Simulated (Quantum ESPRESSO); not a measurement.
# Single-point calculation of EuF₂ (part 3 of 3)

The same run, continued: EuF₂ (P-3m1, 3 atoms in the cell); Kohn-Sham DFT of a periodic cell, PBE, DFT+U, SSSP 1.3 efficiency PBE, spin-polarised (Quantum ESPRESSO 7.5); cutoff 748.31 eV, 4×4×2 k-mesh, Gaussian smearing of 0.05 eV, collinear spins. The structure was built on a prototype by a generator; it need not be a known phase.

Geometry of the input (Å; fractional positions):
```
3.5639  0.0000  0.0000
-1.7820  3.0865  0.0000
0.0000  0.0000  5.7494
Eu 0.0000  0.0000  0.0000
F  0.3333  0.6667  0.2520
F  0.6667  0.3333  0.7480
```

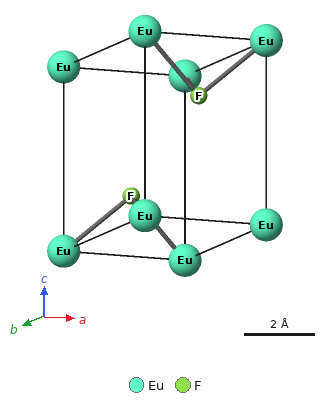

Figure 1. The input geometry (ball-and-stick view of the cell of the calculation, seen at an oblique angle).

The program's output, continued:
```
   -34.2781 -17.3059 -17.1720 -13.2988 -13.2725 -12.9841   0.8484   1.0724
     1.1489   1.3702   1.5679   1.6592   5.6176   5.7696   5.7993   5.8138
     5.8160   5.9400   5.9739   8.8311   9.6902  11.0721  11.9424  12.3490
    14.6423  16.4399

          k = 0.2500-0.4330-0.3099 (  2930 PWs)   bands (ev):

   -34.2780 -17.2954 -17.1821 -13.2987 -13.2740 -12.9852   0.9039   1.1162
     1.1954   1.2640   1.5880   1.6107   5.6222   5.7653   5.8025   5.8122
     5.8167   5.9327   5.9591   8.8613   9.7963  11.5698  11.6958  12.4861
    14.5103  14.9573

          k = 0.2500-0.1443 0.0000 (  2930 PWs)   bands (ev):

   -34.3201 -17.2740 -17.1824 -13.1918 -13.0958 -12.8271   0.8691   1.0905
     1.2266   1.2568   1.5627   1.6346   5.7047   5.7159   5.8071   5.8223
     5.9118   6.0432   6.0563   8.2833   9.4844  10.2303  11.1360  11.7981
    12.8379  15.9292

          k = 0.2500-0.1443-0.3099 (  2950 PWs)   bands (ev):

   -34.3202 -17.2793 -17.1766 -13.1902 -13.0956 -12.8273   0.8071   0.9776
     1.2069   1.4382   1.5807   1.6375   5.7043   5.7062   5.8052   5.8219
     5.9183   6.0164   6.0397   8.3659   9.7030  10.8264  11.1239  11.1968
    12.8525  13.5470

          k =-0.5000-0.2887 0.0000 (  2966 PWs)   bands (ev):

   -34.2779 -17.4096 -17.0640 -13.4044 -13.2005 -12.9437   0.6685   1.1409
     1.2358   1.3573   1.5617   1.6315   5.6055   5.7626   5.7902   5.8194
     5.9197   5.9880   6.0577   7.6231  11.1396  11.3914  12.4563  12.5695
    13.6699  16.0064

          k =-0.5000-0.2887-0.3099 (  2944 PWs)   bands (ev):

   -34.2779 -17.3998 -17.0748 -13.4061 -13.2003 -12.9427   0.6097   1.1672
     1.1970   1.3521   1.6300   1.6681   5.6097   5.7508   5.7858   5.8128
     5.9260   5.9870   6.0437   7.6694  11.0491  11.7263  12.4544  13.0677
    13.6573  14.3725

          k =-0.5000 0.0000 0.0000 (  2950 PWs)   bands (ev):

   -34.2781 -17.3059 -17.1720 -13.2988 -13.2725 -12.9841   0.8484   1.0724
     1.1489   1.3702   1.5679   1.6592   5.6176   5.7696   5.7993   5.8138
     5.8160   5.9400   5.9739   8.8311   9.6902  11.0721  11.9424  12.3490
    14.6423  16.4399

          k =-0.5000 0.0000-0.3099 (  2930 PWs)   bands (ev):

   -34.2780 -17.2954 -17.1821 -13.2987 -13.2740 -12.9852   0.9039   1.1162
     1.1954   1.2640   1.5880   1.6107   5.6222   5.7653   5.8025   5.8122
     5.8167   5.9327   5.9591   8.8613   9.7963  11.5698  11.6958  12.4861
    14.5103  14.9573

          k =-0.5000-0.8660 0.0000 (  2966 PWs)   bands (ev):

   -34.2779 -17.4096 -17.0640 -13.4044 -13.2005 -12.9437   0.6685   1.1409
     1.2358   1.3573   1.5617   1.6315   5.6055   5.7626   5.7902   5.8194
     5.9197   5.9880   6.0577   7.6231  11.1396  11.3914  12.4563  12.5694
    13.6699  16.0064

          k =-0.5000-0.8660-0.3099 (  2944 PWs)   bands (ev):

   -34.2779 -17.3998 -17.0748 -13.4061 -13.2003 -12.9426   0.6097   1.1672
     1.1970   1.3521   1.6300   1.6681   5.6097   5.7508   5.7858   5.8128
     5.9260   5.9870   6.0437   7.6694  11.0491  11.7263  12.4544  13.0677
    13.6573  14.3725

 ------ SPIN DOWN ----------

          k = 0.0000 0.0000 0.0000 (  2899 PWs)   bands (ev):

   -31.2818 -17.2659 -17.1097 -10.6296 -10.6296 -10.4456   0.6391   1.1967
     1.1967   1.7622   1.7622   1.7889   7.9497  10.0776  10.9295  10.9295
    12.7751  13.7421  13.7421  14.3599  14.3599  14.3707  14.5796  14.5796
    14.6098  14.6522

          k = 0.0000 0.0000-0.3099 (  2918 PWs)   bands (ev):

   -31.2817 -17.3043 -17.0755 -10.6295 -10.6295 -10.4461   0.9299   1.2266
     1.2266   1.3777   1.7274   1.7274   8.5827  10.9103  10.9103  11.0192
    11.0198  13.4870  13.7610  13.7610  14.3586  14.3586  14.4288  14.5834
    14.5834  14.6104

          k = 0.0000 0.2887 0.0000 (  2930 PWs)   bands (ev):

   -31.2270 -17.2242 -17.1705 -10.9682 -10.7618 -10.5637   0.9659   1.1757
     1.2686   1.3605   1.6940   1.7549   9.0446  10.0490  10.8428  12.0898
    12.7150  13.9355  14.1055  14.2923  14.3830  14.4389  14.4930  14.5895
    14.6439  16.6561

          k = 0.0000 0.2887-0.3099 (  2950 PWs)   bands (ev):

   -31.2269 -17.2370 -17.1600 -10.9672 -10.7616 -10.5637   0.8847   1.0719
     1.2482   1.5637   1.7125   1.7477   9.1488  10.3571  11.4125  11.8732
    12.0745  13.9479  13.9743  14.1363  14.3007  14.4442  14.5114  14.5938
    14.6485  14.7136

          k = 0.0000-0.5774 0.0000 (  2966 PWs)   bands (ev):

   -31.1713 -17.3126 -17.1038 -11.2799 -10.8871 -10.6707   0.7366   1.1773
     1.2530   1.4816   1.6995   1.7364   8.4535  11.8417  12.3142  12.6878
    13.6682  13.9551  14.0979  14.3410  14.4812  14.4982  14.5979  14.6997
    15.0346  16.9243

          k = 0.0000-0.5774-0.3099 (  2944 PWs)   bands (ev):

   -31.1713 -17.3023 -17.1146 -11.2824 -10.8867 -10.6711   0.6900   1.1837
     1.2153   1.4644   1.7726   1.8017   8.5108  11.8369  12.7096  12.9905
    13.6622  13.9071  13.9521  14.1446  14.4606  14.5255  14.6176  15.0192
    15.0767  15.1327

          k = 0.2500 0.1443 0.0000 (  2930 PWs)   bands (ev):

   -31.2270 -17.2242 -17.1705 -10.9682 -10.7618 -10.5637   0.9659   1.1757
     1.2686   1.3605   1.6940   1.7549   9.0446  10.0490  10.8428  12.0898
    12.7150  13.9355  14.1055  14.2923  14.3830  14.4389  14.4930  14.5895
    14.6439  16.6561

          k = 0.2500 0.1443-0.3099 (  2950 PWs)   bands (ev):

   -31.2269 -17.2370 -17.1600 -10.9672 -10.7616 -10.5637   0.8847   1.0719
     1.2482   1.5637   1.7125   1.7477   9.1488  10.3571  11.4125  11.8732
    12.0745  13.9479  13.9743  14.1363  14.3007  14.4442  14.5114  14.5938
    14.6485  14.7136

          k = 0.2500 0.4330 0.0000 (  2950 PWs)   bands (ev):

   -31.1712 -17.2479 -17.1678 -11.1569 -11.0124 -10.6897   0.9018   1.1473
     1.1940   1.4790   1.6669   1.7561   9.5157  10.4240  11.6803  12.9124
    13.3960  13.9325  14.2530  14.3512  14.3998  14.4668  14.5352  14.5993
    15.7880  17.1304

          k = 0.2500 0.4330-0.3099 (  2930 PWs)   bands (ev):

   -31.1713 -17.2369 -17.1790 -11.1577 -11.0144 -10.6918   0.9675   1.1868
     1.2671   1.3433   1.6882   1.7023   9.5558  10.5509  12.3185  12.5832
    13.5095  13.9476  14.1156  14.2922  14.3783  14.4629  14.5651  14.5882
    15.2261  16.2410

          k = 0.2500-0.4330 0.0000 (  2950 PWs)   bands (ev):

   -31.1712 -17.2479 -17.1678 -11.1569 -11.0124 -10.6897   0.9018   1.1473
     1.1940   1.4790   1.6669   1.7561   9.5157  10.4240  11.6803  12.9124
    13.3960  13.9325  14.2530  14.3512  14.3998  14.4668  14.5352  14.5993
    15.7880  17.1304

          k = 0.2500-0.4330-0.3099 (  2930 PWs)   bands (ev):

   -31.1713 -17.2369 -17.1790 -11.1577 -11.0144 -10.6918   0.9675   1.1868
     1.2671   1.3433   1.6882   1.7023   9.5558  10.5509  12.3185  12.5832
    13.5095  13.9476  14.1156  14.2922  14.3783  14.4629  14.5651  14.5882
    15.2261  16.2410

          k = 0.2500-0.1443 0.0000 (  2930 PWs)   bands (ev):

   -31.2270 -17.2242 -17.1705 -10.9682 -10.7618 -10.5637   0.9659   1.1757
     1.2686   1.3605   1.6940   1.7549   9.0446  10.0490  10.8428  12.0898
    12.7150  13.9355  14.1055  14.2923  14.3830  14.4389  14.4930  14.5895
    14.6439  16.6560

          k = 0.2500-0.1443-0.3099 (  2950 PWs)   bands (ev):

   -31.2269 -17.2370 -17.1600 -10.9672 -10.7616 -10.5637   0.8847   1.0719
     1.2482   1.5637   1.7125   1.7477   9.1488  10.3571  11.4125  11.8732
    12.0745  13.9479  13.9743  14.1363  14.3007  14.4442  14.5114  14.5938
    14.6485  14.7136

          k =-0.5000-0.2887 0.0000 (  2966 PWs)   bands (ev):

   -31.1713 -17.3126 -17.1038 -11.2799 -10.8871 -10.6707   0.7366   1.1773
     1.2530   1.4816   1.6995   1.7364   8.4535  11.8417  12.3142  12.6878
    13.6682  13.9551  14.0979  14.3410  14.4812  14.4982  14.5979  14.6997
    15.0346  16.9243

          k =-0.5000-0.2887-0.3099 (  2944 PWs)   bands (ev):

   -31.1713 -17.3023 -17.1146 -11.2824 -10.8867 -10.6711   0.6900   1.1837
     1.2153   1.4644   1.7726   1.8017   8.5108  11.8369  12.7096  12.9905
    13.6622  13.9071  13.9521  14.1446  14.4606  14.5255  14.6175  15.0192
    15.0767  15.1327

          k =-0.5000 0.0000 0.0000 (  2950 PWs)   bands (ev):

   -31.1712 -17.2479 -17.1678 -11.1569 -11.0124 -10.6897   0.9018   1.1473
     1.1940   1.4790   1.6669   1.7561   9.5157  10.4240  11.6803  12.9124
    13.3960  13.9325  14.2530  14.3512  14.3998  14.4668  14.5352  14.5993
    15.7880  17.1304

          k =-0.5000 0.0000-0.3099 (  2930 PWs)   bands (ev):

   -31.1713 -17.2369 -17.1790 -11.1577 -11.0144 -10.6918   0.9675   1.1868
     1.2671   1.3433   1.6882   1.7023   9.5558  10.5509  12.3185  12.5832
    13.5095  13.9476  14.1156  14.2922  14.3783  14.4629  14.5651  14.5882
    15.2261  16.2410

          k =-0.5000-0.8660 0.0000 (  2966 PWs)   bands (ev):

   -31.1713 -17.3126 -17.1038 -11.2800 -10.8871 -10.6707   0.7366   1.1773
     1.2530   1.4816   1.6995   1.7364   8.4535  11.8417  12.3142  12.6878
    13.6682  13.9551  14.0979  14.3410  14.4812  14.4982  14.5979  14.6997
    15.0346  16.9243

          k =-0.5000-0.8660-0.3099 (  2944 PWs)   bands (ev):

   -31.1713 -17.3023 -17.1146 -11.2824 -10.8867 -10.6711   0.6900   1.1837
     1.2153   1.4644   1.7726   1.8017   8.5108  11.8369  12.7096  12.9905
    13.6622  13.9071  13.9521  14.1446  14.4606  14.5255  14.6176  15.0192
    15.0767  15.1327

     the Fermi energy is     6.9679 ev

!    total energy              =    -740.16234248 Ry
     estimated scf accuracy    <          2.4E-09 Ry
     smearing contrib. (-TS)   =      -0.00000000 Ry
     internal energy E=F+TS    =    -740.16234248 Ry

     The total energy is F=E-TS. E is the sum of the following terms:
     one-electron contribution =    -181.40799163 Ry
     hartree contribution      =     110.64823367 Ry
     xc contribution           =     -40.22010353 Ry
     ewald contribution        =    -172.50215877 Ry
     Hubbard energy            =       0.02257128 Ry
     one-center paw contrib.   =    -456.70289351 Ry

     total magnetization       =     7.00 Bohr mag/cell
     absolute magnetization    =     7.10 Bohr mag/cell

     convergence has been achieved in  34 iterations

     Forces acting on atoms (cartesian axes, Ry/au):

     atom    1 type  1   force =    -0.00000118   -0.00000103   -0.00002582
     atom    2 type  2   force =     0.00000050    0.00000048   -0.05634489
     atom    3 type  2   force =     0.00000068    0.00000055    0.05637070

     Total force =     0.079702     Total SCF correction =     0.000059

=------------------------------------------------------------------------------=
   JOB DONE.
=------------------------------------------------------------------------------=
```

File occup.txt:
```
 1.0000  0.0000  0.0000  0.0000  0.0000  0.0000  0.0000
 0.0000  1.0000  0.0000  0.0000  0.0000  0.0000  0.0000
 0.0000  0.0000  1.0000  0.0000  0.0000  0.0000  0.0000
 0.0000  0.0000  0.0000  1.0000  0.0000  0.0000  0.0000
 0.0000  0.0000  0.0000  0.0000  1.0000  0.0000  0.0000
 0.0000  0.0000  0.0000  0.0000  0.0000  1.0000  0.0000
 0.0000  0.0000  0.0000  0.0000  0.0000  0.0000  1.0000
 0.0000  0.0000  0.0000  0.0000  0.0000  0.0000  0.0000
 0.0000  0.0000  0.0000  0.0000  0.0000  0.0000  0.0000
 0.0000  0.0000  0.0000  0.0000  0.0000  0.0000  0.0000
 0.0000  0.0000  0.0000  0.0000  0.0000  0.0000  0.0000
 0.0000  0.0000  0.0000  0.0000  0.0000  0.0000  0.0000
 0.0000  0.0000  0.0000  0.0000  0.0000  0.0000  0.0000
 0.0000  0.0000  0.0000  0.0000  0.0000  0.0000  0.0000
 0.0000  0.0000  0.0000  0.0000  0.0000  0.0000  0.0000
 0.0000  0.0000  0.0000  0.0000  0.0000  0.0000  0.0000
 0.0000  0.0000  0.0000  0.0000  0.0000  0.0000  0.0000
 0.0000  0.0000  0.0000  0.0000  0.0000  0.0000  0.0000
 0.0000  0.0000  0.0000  0.0000  0.0000  0.0000  0.0000
 0.0000  0.0000  0.0000  0.0000  0.0000  0.0000  0.0000
 0.0000  0.0000  0.0000  0.0000  0.0000  0.0000  0.0000
 0.0000  0.0000  0.0000  0.0000  0.0000  0.0000  0.0000
 0.0000  0.0000  0.0000  0.0000  0.0000  0.0000  0.0000
 0.0000  0.0000  0.0000  0.0000  0.0000  0.0000  0.0000
 0.0000  0.0000  0.0000  0.0000  0.0000  0.0000  0.0000
 0.0000  0.0000  0.0000  0.0000  0.0000  0.0000  0.0000
 0.0000  0.0000  0.0000  0.0000  0.0000  0.0000  0.0000
 0.0000  0.0000  0.0000  0.0000  0.0000  0.0000  0.0000
 0.0000  0.0000  0.0000  0.0000  0.0000  0.0000  0.0000
 0.0000  0.0000  0.0000  0.0000  0.0000  0.0000  0.0000
 0.0000  0.0000  0.0000  0.0000  0.0000  0.0000  0.0000
 0.0000  0.0000  0.0000  0.0000  0.0000  0.0000  0.0000
 0.0000  0.0000  0.0000  0.0000  0.0000  0.0000  0.0000
 0.0000  0.0000  0.0000  0.0000  0.0000  0.0000  0.0000
 0.0000  0.0000  0.0000  0.0000  0.0000  0.0000  0.0000
 0.0000  0.0000  0.0000  0.0000  0.0000  0.0000  0.0000
 0.0000  0.0000  0.0000  0.0000  0.0000  0.0000  0.0000
 0.0000  0.0000  0.0000  0.0000  0.0000  0.0000  0.0000
 0.0000  0.0000  0.0000  0.0000  0.0000  0.0000  0.0000
 0.0000  0.0000  0.0000  0.0000  0.0000  0.0000  0.0000
 0.0000  0.0000  0.0000  0.0000  0.0000  0.0000  0.0000
 0.0000  0.0000  0.0000  0.0000  0.0000  0.0000  0.0000
```

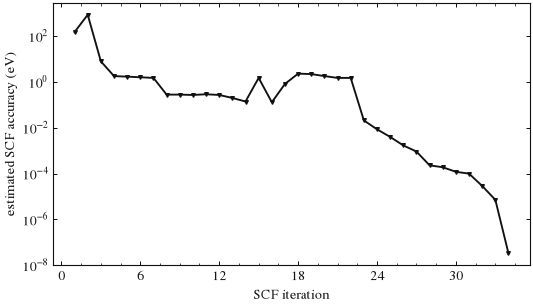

Figure 2. Convergence of the self-consistent field: estimated SCF accuracy against the iteration. The field takes 34 iterations in all.

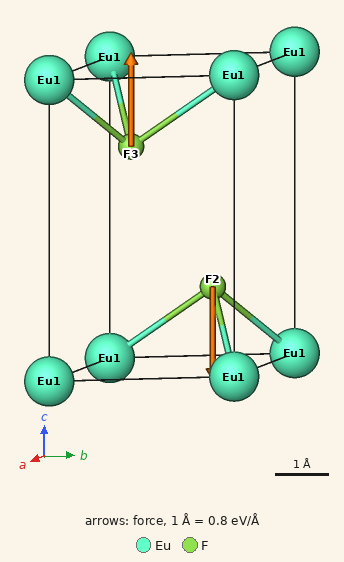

Figure 3. Forces on the atoms as orange arrows (ball-and-stick view of the cell of the calculation, seen slightly off an axis; atoms are numbered from 1 in the order of the input). The largest act on F2, F3 (1.45 eV/Å). The geometry is not a stationary point of this energy.

Time and hardware: the PBE+U single point behind this (3 atoms in its input) needed 2.5 min of wall time on one thread of AMD EPYC 9R45 (Zen 5). The host was shared with other jobs, which can slow a run.
